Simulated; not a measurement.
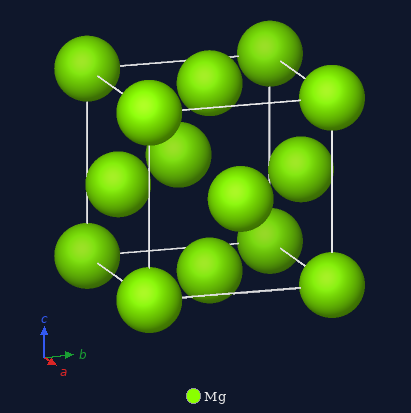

Drawn in the spheres-only manner and seen slightly off an axis. Thin lines show the conventional unit cell, with boundary atoms drawn in all their periodic places.

Mg, face-centred cubic (Cu type), space group Fm-3m (No. 225), a = 4.525 Å, b = 4.525 Å, c = 4.525 Å, α = 90.00°, β = 90.00°, γ = 90.00°. It derives from a structure type filled with this element by a generator (whether the element takes this form wasn't checked). Earlier steps of the study may have refined or changed the cell and positions. It was run through an electronic-structure code as a DFT input.

This one geometry was computed with an electronic-structure code (DFT, plane waves, PAW) at three levels of theory: PBE with spin-orbit coupling, PBE and r2SCAN.

### How does the band gap change with the level of theory?

All levels give a metal.

### Collect the results in a table.

| level | cutoff (eV) | k-mesh of the run's cell | gap (eV) | pressure (GPa) |
| --- | --- | --- | --- | --- |
| PBE with spin-orbit coupling | 600 | 16×16×16 | metal | 0.0 |
| PBE | 600 | 16×16×16 | metal | 0.0 |
| r2SCAN | 600 | 16×16×16 | metal | -0.7 |

Gaps are taken on the k-mesh or band path of each run.

Wall time of the runs: PBE single point, 2.2 s on 2 threads; r2SCAN single point, 3 s on 2 threads; PBE single point with spin-orbit coupling, 4 s on 4 threads. The processor wasn't recorded. Each time covers all that its run computed. The program was a development build.
